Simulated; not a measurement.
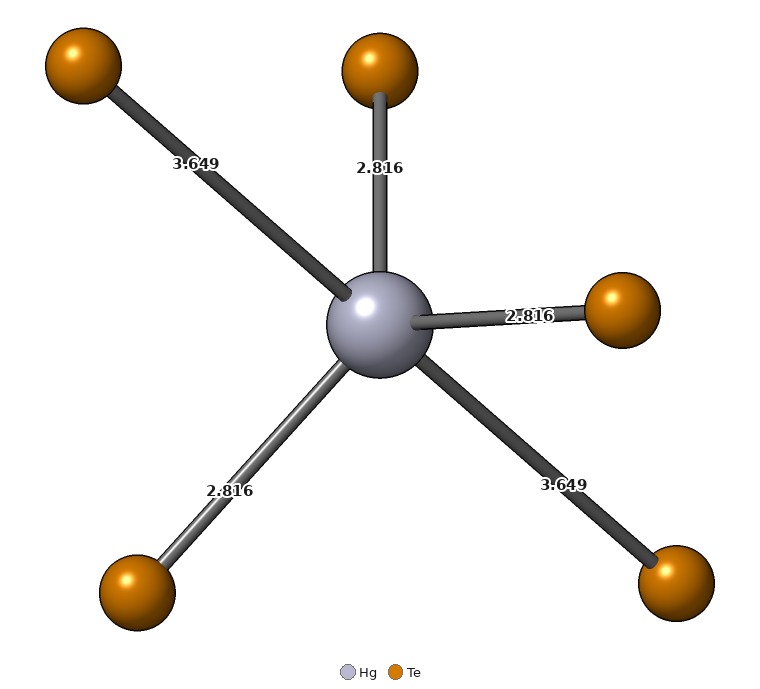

The surroundings of site Hg1 (at 0.333, 0.667, 0.250) in HgTe (P6_3/mmc), with bond lengths in Å.

Origin of the cell: the end point of a relaxation with DFT, PBE, plane waves, PAW; the starting structure was generated, so it need not be a known form of this composition.

```xyz
4
Lattice="4.8768 0.0000 0.0000 -2.4384 4.2235 0.0000 0.0000 0.0000 7.2980" Properties=species:S:1:pos:R:3 pbc="T T T"
Hg    0.0000    2.8156    1.8245
Hg    2.4384    1.4078    5.4735
Te    2.4384    1.4078    1.8245
Te    0.0000    2.8156    5.4735
```

Bond valence s = exp((R0 − d)/b), R0 fitted to published crystal structures with b = 0.37 Å; R0 in Å: Hg2+–Te 2.573.

Q: Calculate the bond-valence sum of Hg1 from the bonds drawn.

A: 3 × 0.519 + 2 × 0.055 = 1.66 v.u., against a formal valence of 2: underbonded (bonds long for this ion) by 0.34.

Q: And over the whole structure?

A:
| site | x, y, z | formal valence | bond-valence sum | difference |
| --- | --- | --- | --- | --- |
| Hg1 | 0.333, 0.667, 0.250 | +2 | 1.67 | -0.33 |
| Te1 | 0.667, 0.333, 0.250 | −2 | 1.67 | -0.33 |

These sums include all anions within 5 Å. The global instability index (root mean square of the differences over all atoms) is 0.33 v.u.: above 0.2, which by the usual rule of thumb marks a strained structure, or a parameter that doesn't suit the bond. Cells relaxed with PBE tend to have slightly long bonds, which would lower such sums; a cell held at other lengths needn't follow.

Cost: the PBE relaxation behind this (4 atoms in its input) took 2.5 min (wall time) on 2 threads (processor not recorded). The program was a development build.
